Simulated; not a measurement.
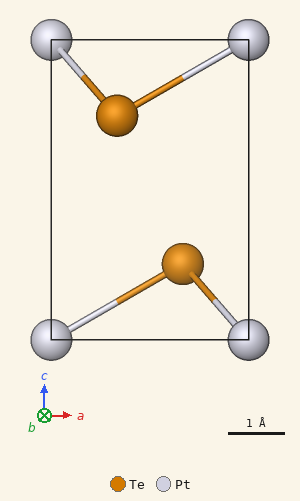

Phonons of solid Te₂Pt (a generated structure), at the zone centre. The picture is a ball-and-stick view of the conventional cell, seen along the b axis. Lengths and directions refer to the drawn axes.

The calculation used DFT PBE, scalar-relativistic, plane waves, PAW.

Input file:
```yaml
crystal:
  lattice:
    - [3.5379512159, -2.044559446, 0.1534797328]
    - [3.5379512159, 2.044559446, 0.1534797328]
    - [-0.2335603157, 0.0, 5.3820257171]
  atoms:
    - { symbol: Te, position: [0.8333348175, 0.8333348175, 0.2528178056] }
    - { symbol: Te, position: [0.1666651825, 0.1666651825, 0.7471821944] }
    - { symbol: Pt, position: [0.5, 0.5, 0.0] }
basis:
  ecutwfc: 420
kpoints:
  mp_grid: { grid: [10, 10, 6] }
hamiltonian:
  xc: pbe
scf:
  occupations: { method: gaussian, width: 0.01 }
output:
  eigenvalues: true
phonons:
  method: dfpt
  eigenvectors: true
  qmesh: [2, 2, 1]
  temperatures: { t_max: 1000, t_step: 100 }
  qpath:
    path:
      - [[0.0, 0.0, 0.0], [0.49999989, 0.49999974, -1.169e-05], [0.33333326, 0.66666652, -1.169e-05], [0.0, 0.0, 0.0], [0.0, 0.0, 0.5], [0.49999989, 0.49999974, 0.49998831], [0.33333326, 0.66666652, 0.49998831], [0.0, 0.0, 0.5]]
      - [[0.49999989, 0.49999974, 0.49998831], [0.49999989, 0.49999974, -1.169e-05]]
      - [[0.33333326, 0.66666652, 0.49998831], [0.33333326, 0.66666652, -1.169e-05]]
    npoints: 8
```

Run as
```bash
dft run input.yaml --threads 1 --pin off --max-ram 2560MiB --backend cpu --events-out ev --progress --plain --runs-dir out
```

Q: List the optical modes.

A: The calculation's cell holds 3 atoms, so there are 6 optical modes, in 4 levels. The optical modes span E_g + A₁g + A₂u + E_u. No level is unstable.

```json
{"level": "1", "symmetry": "E_g", "frequency (cm⁻¹)": "112", "activity": "Raman-active"}
{"level": "2", "symmetry": "A₁g", "frequency (cm⁻¹)": "149", "activity": "Raman-active"}
{"level": "3", "symmetry": "A₂u", "frequency (cm⁻¹)": "157", "activity": "infrared-active"}
{"level": "4", "symmetry": "E_u", "frequency (cm⁻¹)": "162", "activity": "infrared-active"}
```

In this calculation the crystal has no gap, so free carriers would screen its infrared response.

The displacement patterns (one member of each degenerate set):

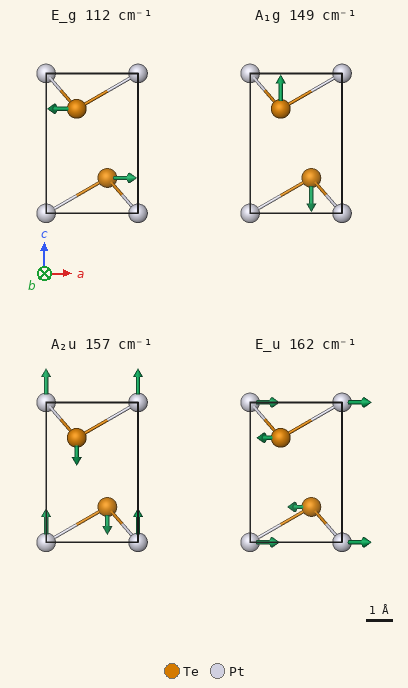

Limits of the set-up: without a dispersion correction the spacing of layers or molecules that only dispersion holds together is unreliable.

Run time: the PBE phonon run behind this needed 7.8 min of wall time on one thread of Intel Xeon 6975P-C (Granite Rapids), with a peak memory of 1.8 GiB. The host was shared with other jobs. The program was a development build.
